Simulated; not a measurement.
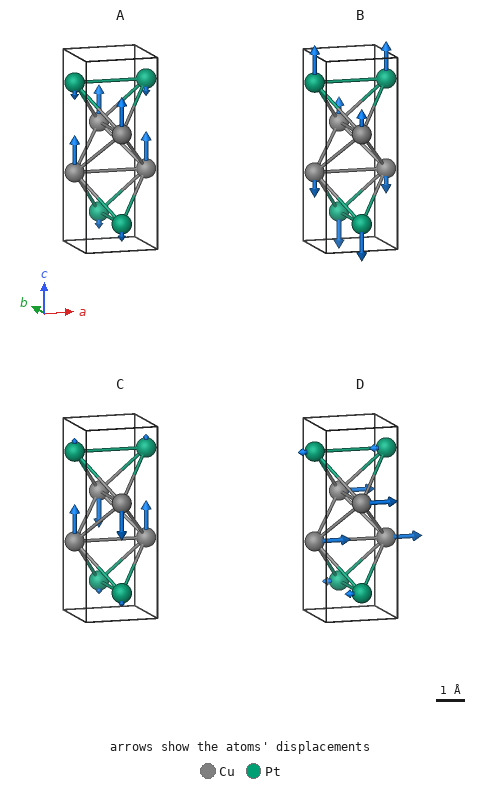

Four optical modes of solid CuPt (a generated structure) at the zone centre, in no order (one member of each degenerate set). The blue arrows are the displacements of the atoms (eigenvector over the root of the mass), of arbitrary overall length and sign. Style: ball-and-stick. Shown: the cell of the calculation, slightly off an axis.

Computed with DFT PBE, scalar-relativistic, plane waves, PAW. (plane-wave cutoff 420 eV; k-point mesh 16 × 16 × 8; occupations fermi dirac; smearing width 0.15 eV; no spin polarisation)

The frequencies depend somewhat on the k-mesh and the smearing.

Question: Order them from the lowest to the highest frequency (imaginary ones first).

Answer: D (116 cm⁻¹), B (139 cm⁻¹), A (170 cm⁻¹), C (228 cm⁻¹). D, E_u: The Cu sublattice moves against the Pt sublattice, along a; the kinetic energy is shared as Cu 75 %, Pt 25 %. B, A₁g: All motion is along c; atoms of one kind move against one another, with no net shift of any sublattice; the kinetic energy is shared as Pt 90 %, Cu 10 %. A, A₂u: The Cu sublattice moves against the Pt sublattice, along c; the kinetic energy is shared as Cu 75 %, Pt 25 %. C, A₁g: All motion is along c; atoms of one kind move against one another, with no net shift of any sublattice; the kinetic energy is shared as Cu 90 %, Pt 10 %. The crystal is metallic in this run.

Run time: the PBE phonon run behind this took 21 min of wall time on one thread of Arm Neoverse V1, with a peak memory of 2.2 GiB. Launch command: `dft run input.yaml --threads 1 --pin off --max-ram 3072MiB --backend cpu --events-out ev --progress --plain --runs-dir out`. The host was shared, so the time is rough. The program was a development build.
